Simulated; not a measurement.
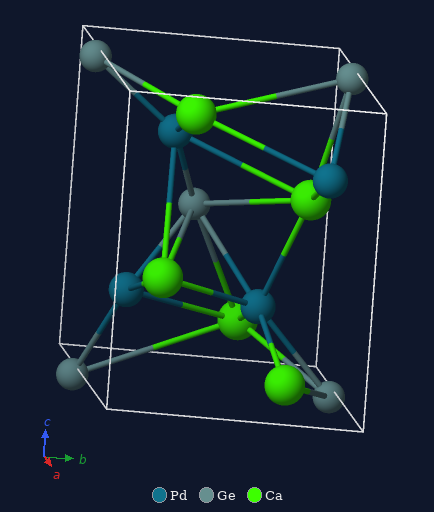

View slightly off an axis, drawn as a ball-and-stick model. Atoms at the boundary of the cell (the run's own, in a reduced setting) (the box) are drawn once for each face, edge or corner they touch.

```
CELL_PARAMETERS angstrom
-0.00093 -0.00770 5.71209
5.14060 -0.01492 2.85521
-0.01741 7.85901 2.84544
ATOMIC_POSITIONS crystal
Pd 0.37731 0.16725 0.25965
Pd 0.79499 0.84245 0.73545
Pd 0.30838 0.32664 0.75482
Pd 0.40411 0.67688 0.24840
Ge 0.35744 0.98619 0.97673
Ge 0.12510 0.45716 0.49827
Ca 0.80176 0.22030 0.38786
Ca 0.37719 0.85667 0.59075
Ca 0.71923 0.31968 0.89218
Ca 0.93823 0.69556 0.11226
```

All computed values are from the program, DFT, PAW plane waves, PBE. Settings: E_cut = 420 eV, k-points about 0.33 Å⁻¹ apart, Fermi-Dirac smearing of 0.03 eV, no spin polarisation.

> Give the Bader charge of each element.

Ca +1.32 e; Ge -0.53 e; Pd -1.10 to -1.02 e.

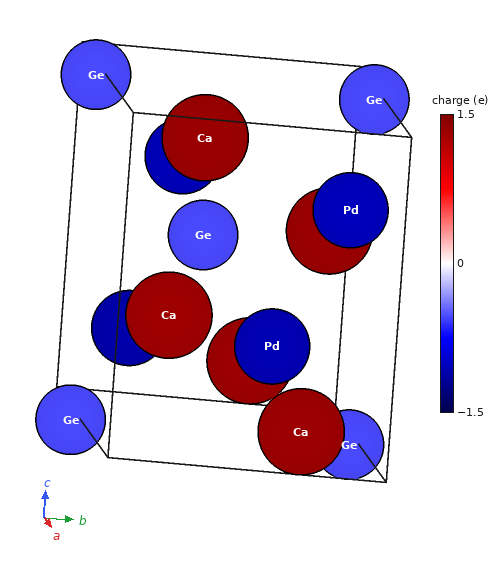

The atoms coloured by those charges.

Shown is a known structure type with the cell strained and the atoms shaken on purpose, as it stood before any relaxation. The program was used for an electronic-structure calculation on it.

At this level of theory the cell isn't at rest (force components up to 1.4 eV/Å), so its distances can differ from those at equilibrium, the more so the softer the solid.

The run behind this (10 atoms in its input) needed 2.3 min of wall time on 2 threads (processor not recorded). The program was a development build.
